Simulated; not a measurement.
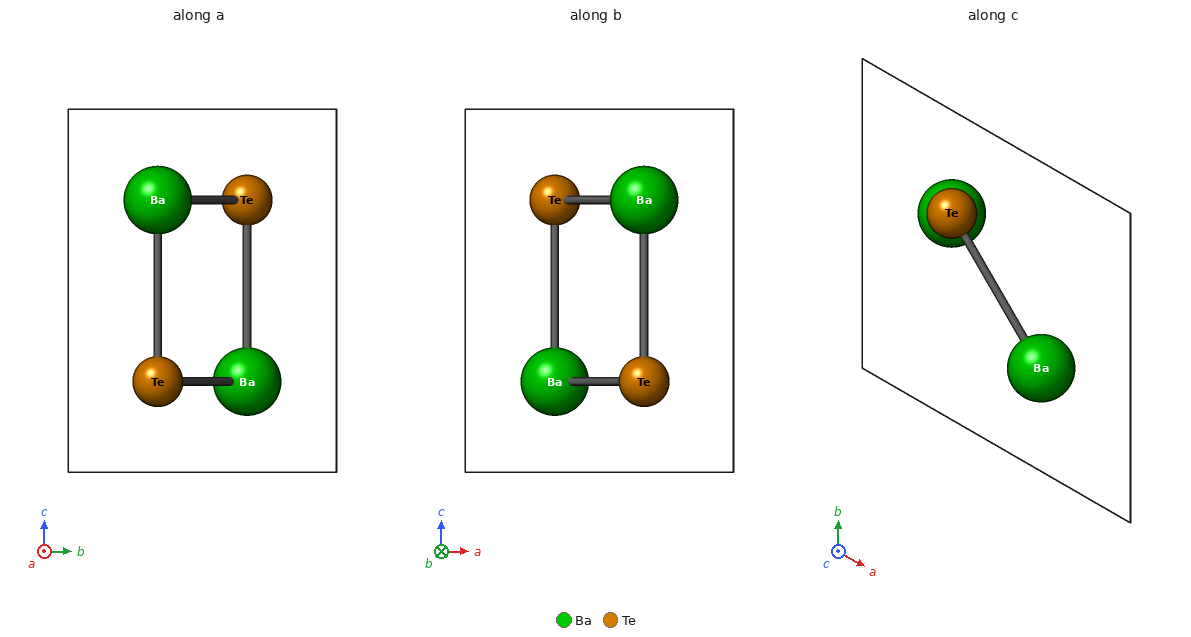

The crystal in a ball-and-stick representation, seen along the a axis, along the b axis and along the c axis. The lines enclose the conventional unit cell; boundary atoms appear with their images.

Lattice parameters: a = 5.970 Å, b = 5.970 Å, c = 7.002 Å, α = 90.00°, β = 90.00°, γ = 120.00°. Put a along x and b in the xy plane.

Q: Express the structure as a POSCAR file.

A:
```
Ba Te
1.0
     5.970    0.000    0.000
    -2.985    5.170    0.000
     0.000    0.000    7.002
Ba Te
2 2
Direct
  0.6667 0.3333 0.7500
  0.3333 0.6667 0.2500
  0.6667 0.3333 0.2500
  0.3333 0.6667 0.7500
```

The starting point was a structure type filled with these elements by a generator (whether the compound takes this form wasn't checked). Earlier steps of the study, as a rule a relaxation of our own, may have changed the cell and positions, so they can lie some per cent off the listed ones. The program was used for an electronic-structure calculation on it.

Run time: the PBE single point with spin-orbit coupling behind this (4 atoms in its input) took 93 s of wall time on 2 threads of Arm Neoverse V2, with a peak memory of 1.3 GiB. The host was shared, and the program was a development build.
